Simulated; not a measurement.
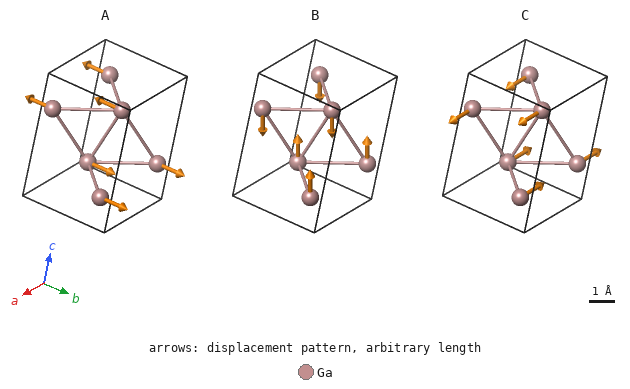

Three optical modes of crystalline Ga (a generated structure) at the zone centre, in no order. The orange arrows are the displacements of the atoms (eigenvector over the root of the mass), of arbitrary overall length and sign. A ball-and-stick model of the conventional cell (2 times the calculation's cell), seen from a free direction. Lengths and directions refer to the drawn axes.

Computed with DFT PBE, scalar-relativistic, plane waves, PAW. (plane-wave cutoff 420 eV; k-point mesh 20 × 20 × 12; occupations fermi dirac; smearing width 0.15 eV; no spin polarisation)

The frequencies depend somewhat on the k-mesh and the smearing.

Q: Order them from the lowest to the highest frequency (imaginary ones first).

A: C (31 cm⁻¹), A (49 cm⁻¹), B (156 cm⁻¹). C, B_g: All motion is along a; atoms of one kind move against one another, with no net shift of their sublattice. A, A_g: All motion is along b; atoms of one kind move against one another, with no net shift of their sublattice. B, B_g: All motion is along [1 0 2]; atoms of one kind move against one another, with no net shift of their sublattice. The crystal is metallic in this run.

Time and hardware: the PBE phonon run behind this took 7.8 min (wall time) on one thread of Arm Neoverse V1, with a peak memory of 2 GiB. Command: `dft run input.yaml --threads 1 --pin off --max-ram 2560MiB --backend cpu --events-out ev --progress --plain --runs-dir out`. The host was shared, so the time is rough. The program was a development build.
